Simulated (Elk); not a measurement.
# Energy of CuO along an even scaling of the cell

System: CuO (2 atoms in the cell).
Method: Kohn-Sham DFT of a periodic cell, LDA, APW+lo converged, no spin polarisation (Elk 11.2.3 (patched build)).

The 7 runs differ only in the geometry, by an even scaling of the cell at fixed fractional positions. The structure was built on a prototype by a generator; it need not be a known phase.

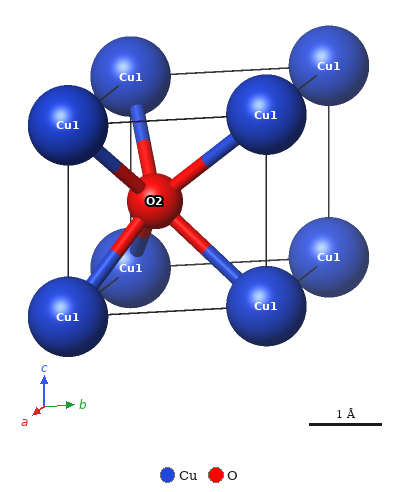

Figure 1. The structure of run 4 (ball-and-stick view of the cell of the calculation, seen slightly off an axis; atoms are numbered from 1 in the order of the input).

**Input of run 4**
```
tasks
  0

xctype
  3

rgkmax
  10.0

gmaxvr
  20.0

lmaxapw
  10

lmaxo
  10

nrmtscf
  1.5

nxlo
  2

lorbcnd
  .true.

nempty
  8

epspot
  1e-06

epsengy
  1e-05

maxscl
  120

stype
  3

swidth
  0.001837466

tforce
  .true.

sppath
  './'

avec
  5.35987765830 0.00000000000 0.00000000000
  -2.67993881970 4.64179021581 0.00000000000
  0.00000000000 0.00000000000 5.23097503628

atoms
  2
  'Cu.in'
  1
  0.0000000000 0.0000000000 0.0000000000   0.000 0.000 0.000
  'O.in'
  1
  0.6666666667 0.3333333333 0.5000000000   0.000 0.000 0.000

ngridk
  11 11 10
```

Command:
```bash
OMP_NUM_THREADS=2 elk
```

Lattice vectors (Å) and fractional positions of run 4:
```
   2.836325    0.000000    0.000000
  -1.418163    2.456330    0.000000
   0.000000    0.000000    2.768113
Cu  0.000000  0.000000  0.000000
O   0.666667  0.333333  0.500000
```

Run 2 differs from it as follows:
```diff
-  5.35987765830 0.00000000000 0.00000000000
-  -2.67993881970 4.64179021581 0.00000000000
-  0.00000000000 0.00000000000 5.23097503628
+  5.28743799913 0.00000000000 0.00000000000
+  -2.64371899030 4.57905563066 0.00000000000
+  0.00000000000 0.00000000000 5.16027751807
```

**Results, with one run withheld**

| run | volume per atom (Å³) | free energy per atom, from the lowest run given (meV) |
| --- | --- | --- |
| 1 | 9.064 | 0.00 |
| 2 | 9.257 | ? |
| 3 | 9.450 | 23.88 |
| 4 | 9.643 | 41.84 |
| 5 | 9.836 | 63.18 |
| 6 | 10.028 | 87.49 |
| 7 | 10.221 | 114.41 |

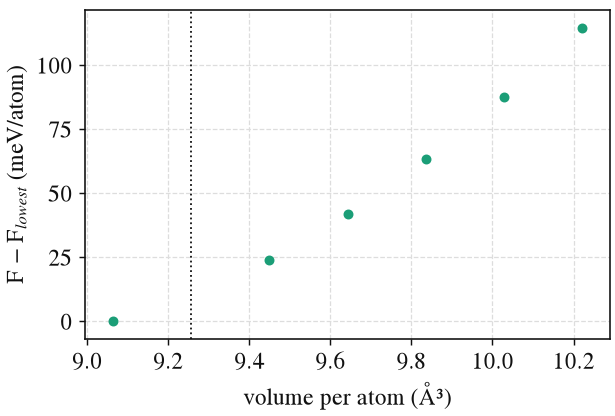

Figure 2. Free energy per atom of the runs given; the dotted line marks run 2.

What should run 2 give?

A cubic polynomial in V^(−2/3) (the Birch–Murnaghan form), fitted to the 6 runs given, misses them by at most 0.04 meV per atom. With x = V^(−2/3) − 0.21995 Å⁻², it reads F = 47.205 − 7067.8 x + 2.3258e+05 x² + 4.0183e+05 x³ (meV per atom). At run 2 it gives 9.75 meV per atom, and the run itself gives 9.76. The fit has no minimum inside this range.

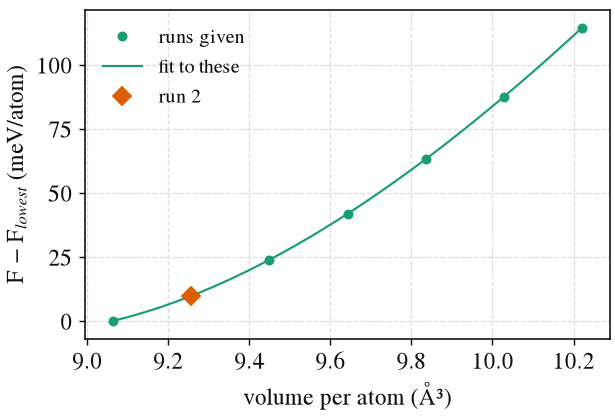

Figure 3. The fit and the withheld run.

**End of the output (run 2)**
```
[...]

Charges :
 core                        :    14.00000000
 valence                     :    23.00000000
 interstitial                :    2.265183293
 muffin-tins (core leakage)
  species : 1 (Cu)
   atom 1                    :    27.63225818     (  0.6261427105E-03)
  species : 2 (O)
   atom 1                    :    7.102558527     ( -0.8383456729E-06)
 total in muffin-tins        :    34.73481671
 total calculated charge     :    36.99936525
 total charge                :    37.00000000
 error                       :   0.6347454724E-03

┌──────────────────────────────┐
│ Self-consistent loop stopped │
└──────────────────────────────┘

Warning : core states of species 1 leak from the muffin-tin :   0.6261427105E-03

Wrote STATE.OUT

Forces :
 species :    1 (Cu)
  atom :    1
   Hellmann-Feynman          :    -0.00000000    0.00000000    0.00000000
   IBS                       :     0.00000000    0.00000000    0.00000000
   total force               :    -0.00000000    0.00000000    0.00000000
   total magnitude           :     0.00000000
 species :    2 (O)
  atom :    1
   Hellmann-Feynman          :    -0.00000000   -0.00000000    0.00000000
   IBS                       :     0.00000000    0.00000000    0.00000000
   total force               :     0.00000000   -0.00000000    0.00000000
   total magnitude           :     0.00000000
```

Warnings of the run: core states of species 1 leak from the muffin-tin. The run has no spin polarisation, so a magnetic state may lie lower.

Run times: 7 timed runs behind this (LDA equation of state; inputs of 2 atoms) needed 6.1 to 6.8 min of wall time each (median 6.7 min), on 2 threads of Arm Neoverse V2. The hosts were shared, so the times are rough.
